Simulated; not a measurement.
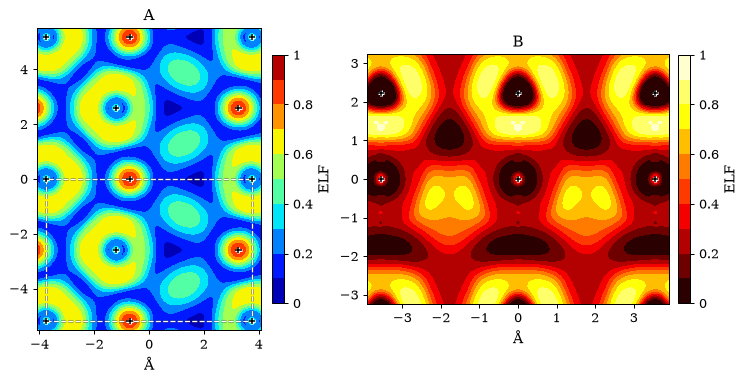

The ELF of 2 systems, each on a plane through atoms (crosses mark nuclei in the plane).

Level of theory: DFT, PAW plane waves, LDA.

System 1: FeAs₂, the (110) plane of the conventional cell. Space group P4/nmm; built by placing these elements on a known structure type; not relaxed (largest force 1.5 eV/Å); computed pressure about −11 GPa in this cell; computed without spin polarisation.

```yaml
crystal:
  lattice:
    - [3.66073, 0.00000, 0.00000]
    - [0.00000, 3.66073, 0.00000]
    - [0.00000, 0.00000, 7.49767]
  atoms:
    - { symbol: As, position: [0.00000, 0.50000, 0.33000] }
    - { symbol: As, position: [0.50000, 0.00000, 0.67000] }
    - { symbol: As, position: [0.00000, 0.00000, 0.00000] }
    - { symbol: As, position: [0.50000, 0.50000, 0.00000] }
    - { symbol: Fe, position: [0.00000, 0.50000, 0.73500] }
    - { symbol: Fe, position: [0.50000, 0.00000, 0.26500] }
```

System 2: GaP, the (010) plane of the conventional cell. Space group P6₃mc; built by placing these elements on a known structure type; not relaxed (largest force 0.8 eV/Å); computed pressure about 31 GPa in this cell.

```
CELL_PARAMETERS angstrom
3.55505 0.00000 0.00000
-1.77752 3.07876 0.00000
0.00000 0.00000 5.77528
ATOMIC_POSITIONS crystal
Ga 0.33333 0.66667 0.50000
Ga 0.66667 0.33333 0.00000
P 0.33333 0.66667 0.88500
P 0.66667 0.33333 0.38500
```

Question: Which map belongs to which system?

Answer: Panel A is system 1, FeAs₂: the plane holds As and Fe. Fe–As (2.63 Å): the ELF is about 0.50 at the midpoint. Panel B is system 2, GaP: the plane holds Ga and P. Ga–P (2.22 Å): the ELF peaks at about 0.90 between the atoms: a shared electron pair.

Of two timed runs behind this (inputs of 4 to 6 atoms), the shorter took 34 s of wall time and the longer 37 s, on one thread (processor not recorded). The program was a development build.
